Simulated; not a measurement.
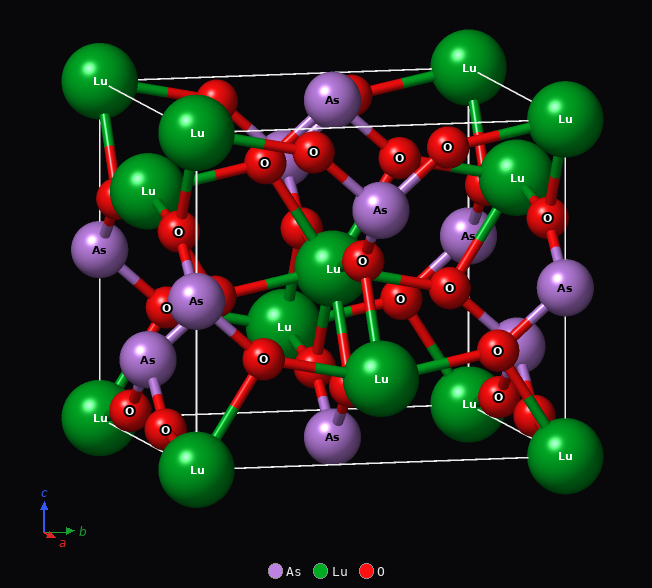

The image is a ball-and-stick drawing of a crystal, viewed slightly off an axis. The conventional unit cell is drawn as a box.

LuAsO4, space group I4_1/amd (No. 141), a = 7.050 Å, b = 7.050 Å, c = 6.290 Å, α = 90.00°, β = 90.00°, γ = 90.00°. The initial geometry was a structure type known for this compound. Earlier steps of the study may have refined or changed the cell and positions. It was run through an electronic-structure code as a DFT input.

This one geometry was computed with an electronic-structure code (DFT, plane waves, PAW) at four levels of theory: LDA, PBE with spin-orbit coupling, r2SCAN and PBEsol.

### Which level gives the highest pressure at this volume, and what does that say about its equilibrium volume?

Highest: PBE with spin-orbit coupling (-0.1 GPa), which points to the largest equilibrium volume. Lowest, with the smallest volume: LDA (-10.4 GPa). Levels within 0.5 GPa of each other can't be told apart.

### How does the band gap change with the level of theory?

LDA: a gap of 3.49 eV on the k-mesh; PBEsol: a gap of 3.57 eV on the k-mesh; PBE with spin-orbit coupling: a gap of 3.67 eV on the k-mesh; r2SCAN: a gap of 4.32 eV on the k-mesh.

### Collect the results in a table.

| level | cutoff (eV) | k-mesh of the run's cell | gap (eV) | pressure (GPa) |
| --- | --- | --- | --- | --- |
| LDA | 420 | 6×6×6 | 3.49 | -10.4 |
| PBE with spin-orbit coupling | 420 | 6×6×6 | 3.67 | -0.1 |
| r2SCAN | 500 | 6×6×6 | 4.32 | -6.1 |
| PBEsol | 420 | 6×6×6 | 3.57 | -5.3 |

Gaps are taken on the k-mesh, the band path or extra points of each run.

Wall times with 12 atoms in the input: PBEsol single point, 5.4 s; LDA single point, 5.6 s; r2SCAN single point, 12 s; PBE single point with spin-orbit coupling, 50 s. They ran on 4 threads of Intel Xeon Gold 6455B (Sapphire Rapids). Launch command: `dft run input.yaml --threads 4 --pin off --max-ram 8192MiB --backend cpu --events-out ev --progress --plain --runs-dir out`. The times give a sense of scale, and aren't a controlled comparison. The hosts were shared with other jobs. The program was a development build.
